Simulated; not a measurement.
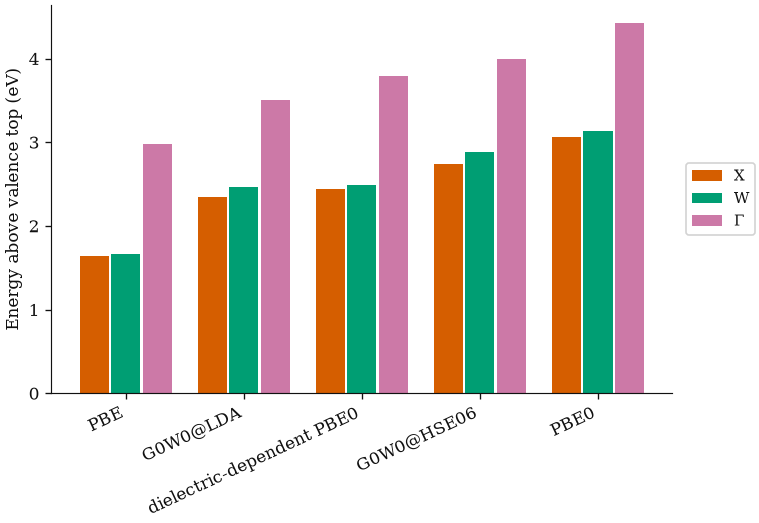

Lowest conduction level at each named k point, counted from the valence-band top at X, by several methods on one cell of zincblende YP, space group F-43m (No. 216), 2 atoms in the primitive cell, relaxed with r2SCAN; cubic a = 6.290 Å. All runs are without spin-orbit coupling and carry no moments.

Question: How do the methods rank at X?

Answer: From low to high: PBE 1.64, G0W0@LDA 2.35, dielectric-dependent PBE0 2.44, G0W0@HSE06 2.74, PBE0 3.06 eV. Too close to rank are G0W0@LDA against dielectric-dependent PBE0 (different meshes).

| method | program | X (eV) | W (eV) | Γ (eV) |
| --- | --- | --- | --- | --- |
| PBE | unnamed code | 1.64 | 1.67 | 2.98 |
| G0W0@LDA | unnamed code | 2.35 | 2.47 | 3.51 |
| dielectric-dependent PBE0 | unnamed code | 2.44 | 2.49 | 3.79 |
| G0W0@HSE06 | unnamed code | 2.74 | 2.88 | 4.00 |
| PBE0 | unnamed code | 3.06 | 3.14 | 4.42 |

Settings. PBE: built-in PAW set, 8×8×8 k mesh, 420 eV cutoff, Fermi-Dirac smearing of 0.02 eV. G0W0@LDA: LDA, built-in PAW set, 4×4×4 k mesh, 420 eV cutoff, fixed occupations, G0W0 with empty bands 233, screening cutoff 140 eV and frequency treatment contour deformation. dielectric-dependent PBE0: built-in PAW set, 6×6×6 k mesh, 420 eV cutoff, fixed occupations. G0W0@HSE06: HSE06, built-in PAW set, 4×4×4 k mesh, 420 eV cutoff, fixed occupations, G0W0 with empty bands 233, screening cutoff 140 eV and frequency treatment contour deformation. PBE0: built-in PAW set, 6×6×6 k mesh, 420 eV cutoff, fixed occupations.

These are five of the 11 methods that were run on this cell. The usual form of YP is rocksalt. G0W0@LDA, dielectric-dependent PBE0, G0W0@HSE06 and PBE0: the PAW data sets were made with another functional. LDA, GGA and most meta-GGA functionals understate gaps. G0W0@LDA: the k mesh is coarse, so the values aren't converged. G0W0@HSE06: the k mesh is coarse, so the values aren't converged, least of all with exact exchange. The GW values are at finite bands, cutoffs and mesh, short of the basis limit.

Timing: 5 timed runs behind this (inputs of 2 atoms) took 3.1 to 84 s of wall time each (median 66 s), on 2 threads of Arm Neoverse V1 or Intel Xeon Platinum 8375C (Ice Lake). Of these: PBE band structure, 3.1 s; PBE0 single point, 71 s. Launch command of the longest: `dft run input.yaml --threads 2 --pin off --max-ram 2211MiB --backend cpu --events-out ev --progress --plain --runs-dir out`. The times give a sense of scale, and aren't a controlled comparison. The hosts were shared, so the times are rough. The program was a development build.
